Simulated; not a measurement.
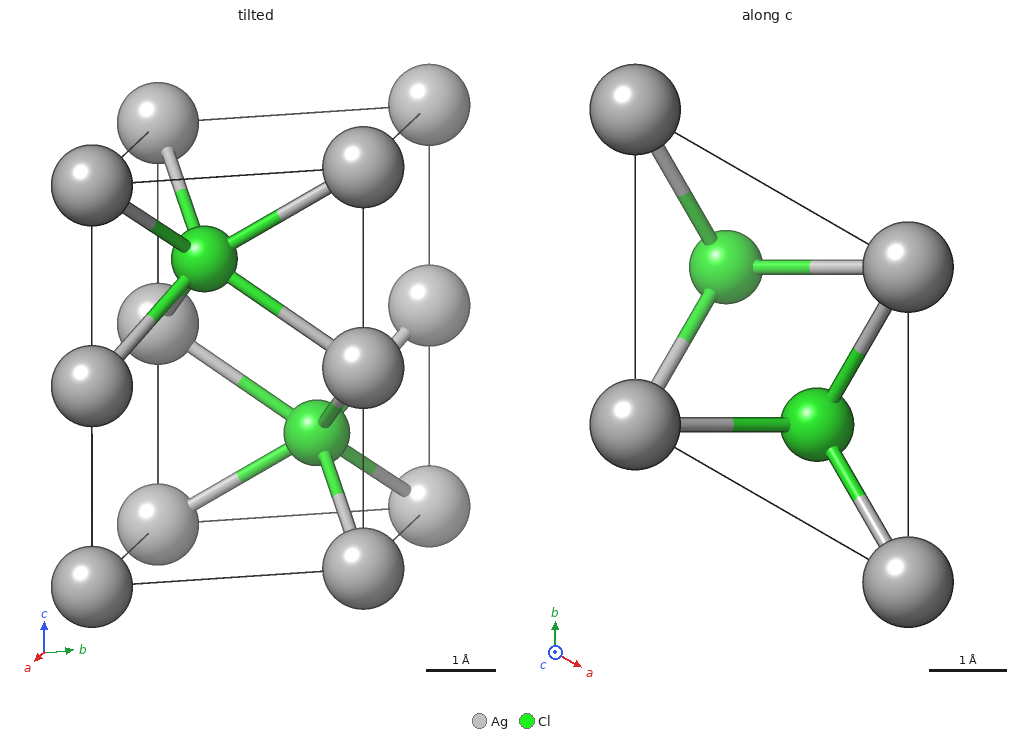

We look at a ball-and-stick model of the crystal slightly off an axis and along the c axis. The parallelepiped is the conventional unit cell.

AgCl, nickel arsenide (NiAs) type, space group P6_3/mmc (No. 194), a = 4.107 Å, b = 4.107 Å, c = 5.981 Å, α = 90.00°, β = 90.00°, γ = 120.00°. Provenance: a structure type filled with these elements by a generator (whether the compound takes this form wasn't checked). The cell was then strained or its atoms displaced on purpose. It was run through an electronic-structure code as a DFT input.

This one geometry was computed with an electronic-structure code (DFT, plane waves, PAW) at three levels of theory: r2SCAN, HSE06 and PBE. It was relaxed with r2SCAN and then strained.

Which level gives the highest pressure at this volume, and what does that say about its equilibrium volume?

Answer. Highest: HSE06 (0.5 GPa) and PBE (0.9 GPa), which points to the largest equilibrium volume. Lowest, with the smallest volume: r2SCAN (-0.8 GPa). Levels within 0.5 GPa of each other can't be told apart.

How does the band gap change with the level of theory?

Answer. PBE: a gap of 0.90 eV, direct; r2SCAN: a gap of 1.46 eV, direct; HSE06: a gap of 2.37 eV, direct.

Collect the results in a table.

Answer.
| level | cutoff (eV) | k-mesh of the run's cell | gap (eV) | pressure (GPa) |
| --- | --- | --- | --- | --- |
| r2SCAN | 500 | 12×12×4 | 1.46 | -0.8 |
| HSE06 | 420 | 6×6×4 | 2.37 | 0.5 |
| PBE | 420 | 12×12×4 | 0.90 | 0.9 |

Gaps are taken on the k-mesh, the band path or extra points of each run.

Wall times with 4 atoms in the input: PBE single point, 2.1 s; r2SCAN single point, 5.8 s; HSE06 single point, 58 s. They ran on 4 threads (processor not recorded). Each time covers all that its run computed. The program was a development build.
